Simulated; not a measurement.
## Electronic structure of CuNi$_{2}$ in real space

The calculation's input:

```
crystal:
  lattice:
    - [0.0, 2.7125698557, 2.7125698557]
    - [2.7125698557, 0.0, 2.7125698557]
    - [2.7125698557, 2.7125698557, 0.0]
  atoms:
    - { symbol: Cu, position: [0.0, 0.0, 0.0] }
    - { symbol: Ni, position: [0.25, 0.25, 0.25], spin: 0.53 }
    - { symbol: Ni, position: [0.75, 0.75, 0.75], spin: 0.53 }
basis:
  ecutwfc: 420
kpoints:
  mp_grid: { grid: [14, 14, 14] }
hamiltonian:
  xc: pbe
scf:
  occupations: { method: gaussian, width: 0.1 }
output:
  forces: true
  stress: true
  eigenvalues: true
  populations: true
  write_density: true
  write_potential: true
  elf: true
  volumetric_format: npy
magnetization:
  spin_polarized: true
relax:
  adjacent_minimum: "off"
  f_tol: 0.01
  max_steps: 80
  cell: { stress_tol: 0.05 }
```

Command:

```sh
dft run input.yaml --threads 1 --pin off --max-ram 2560MiB --backend cpu --events-out ev --progress --plain --runs-dir out
```

Below, planes, directions and counts refer to the conventional cell (a = 5.43 Å, b = 5.43 Å, c = 5.43 Å, α = 90.00°, β = 90.00°, γ = 90.00°).

The fields are those of the relaxed geometry.

Space group Fm-3m; started from the fluorite_225 prototype, which need not be the ambient phase; spin-polarised.

Theory: DFT PBE, scalar-relativistic, plane waves, PAW.

In a PAW calculation such maps are meaningful between the atoms, not at the nuclei.

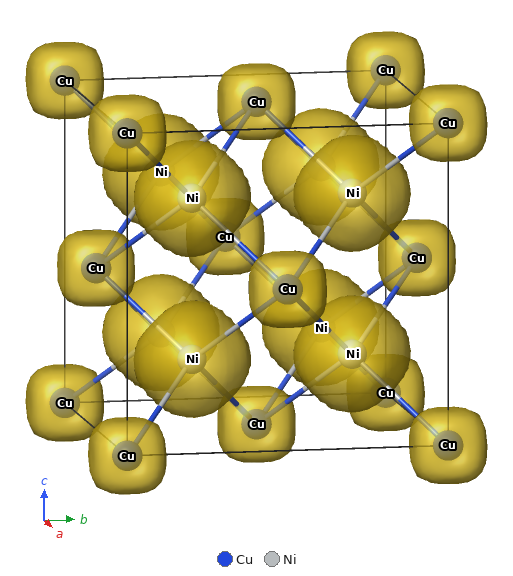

Figure 1. Isosurfaces of the spin density at +0.01 (yellow) and −0.01 e/Å³ (cyan), seen slightly off an axis. Sticks mark near contacts.

**Where is the spin, and how is it ordered?**

The largest spin moments sit on Ni: +0.5 μB (×8) in one cell of 12 atoms, with smaller moments on Cu (up to +0.08 μB): parallel moments (a ferromagnetic arrangement) in this solution. The cell of the calculation (3 atoms) carries 1.0 μB of net spin moment. Only one sign reaches the isovalue.

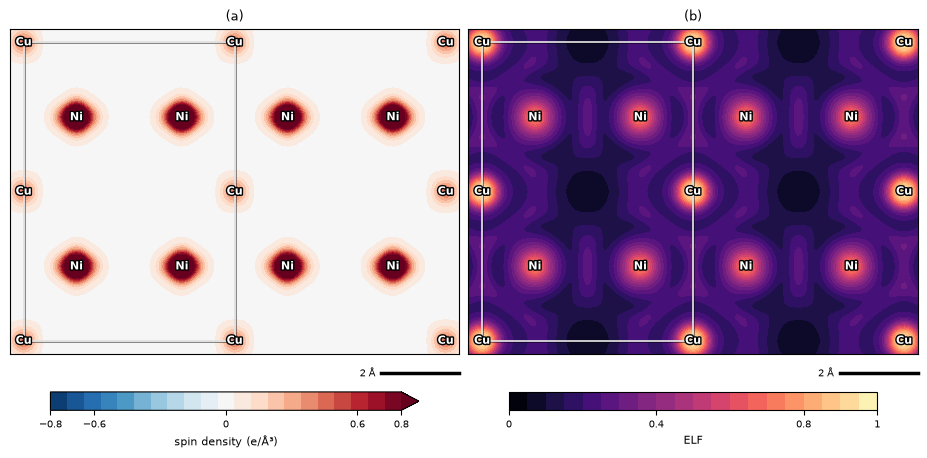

Figure 2. (a) spin density (up minus down); (b) electron localisation function on the (011) plane of the conventional cell.

**What do the fields say about this system?**

The plane passes through Cu and Ni nuclei.
Cu–Ni (2.35 Å): the ELF is about 0.25 at the midpoint; no shared electron pair shows on this line.
The features right at Cu and Ni lie inside the PAW spheres, where the map follows smoothed inner orbitals and isn't to be read closely.

**Metal or insulator at this level of theory?**

It is metallic or semimetallic at this level of theory: no gap opens.

Timing: the PBE cell relaxation behind this (3 atoms in its input) took 1.8 min of wall time on one thread of Arm Neoverse V1, with a peak memory of 0.51 GiB. The host was shared with other jobs. The program was a development build.
